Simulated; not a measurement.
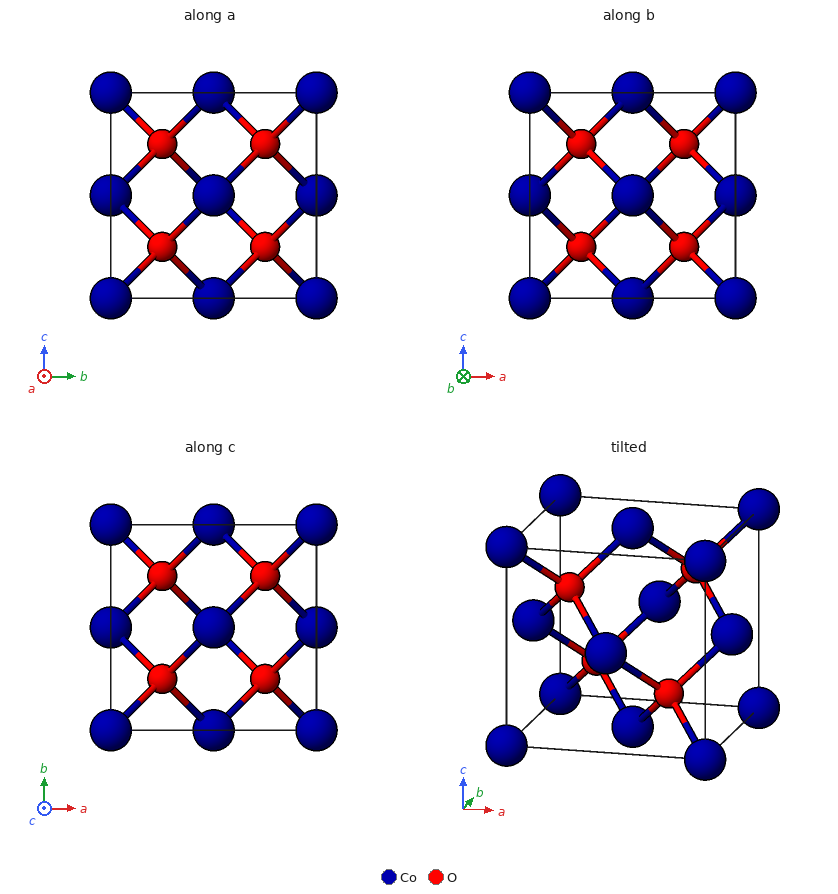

Ball-and-stick drawing of the structure, looking along the a axis, along the b axis, along the c axis and slightly off an axis. Atoms at the boundary of the conventional unit cell (the box) are drawn once for each face, edge or corner they touch.

Lattice parameters: a = 4.5067 Å, b = 4.5067 Å, c = 4.5067 Å, α = 90.000°, β = 90.000°, γ = 90.000°.

Question: Set out the cell and atoms as a CIF in P1 with every atom of the cell.

Answer:
```cif
data_structure
_symmetry_space_group_name_H-M 'P 1'
_symmetry_Int_Tables_number 1
_cell_length_a 4.5067
_cell_length_b 4.5067
_cell_length_c 4.5067
_cell_angle_alpha 90.000
_cell_angle_beta 90.000
_cell_angle_gamma 90.000
_cell_volume 91.53
loop_
_atom_site_label
_atom_site_type_symbol
_atom_site_fract_x
_atom_site_fract_y
_atom_site_fract_z
_atom_site_occupancy
Co1 Co 0.0000 0.0000 0.0000 1
O1 O 0.2500 0.2500 0.7500 1
Co2 Co 0.0000 0.5000 0.5000 1
O2 O 0.2500 0.7500 0.2500 1
Co3 Co 0.5000 0.0000 0.5000 1
O3 O 0.7500 0.2500 0.2500 1
Co4 Co 0.5000 0.5000 0.0000 1
O4 O 0.7500 0.7500 0.7500 1
```

Starting structure: a structure type filled with these elements by a generator (whether the compound takes this form wasn't checked). Earlier steps of the study, as a rule a relaxation of our own, may have changed the cell and positions, so they can lie some per cent off the listed ones. It went into a calculation with the program.

Run time: the r2SCAN single point behind this (2 atoms in its input) took 14 s of wall time on 2 threads of Arm Neoverse V2, with a peak memory of 0.44 GiB. Command: `dft run input.yaml --threads 2 --pin off --max-ram 2662MiB --backend cpu --events-out ev --progress --plain --runs-dir out`. The host was shared, so the time is rough. The program was a development build.
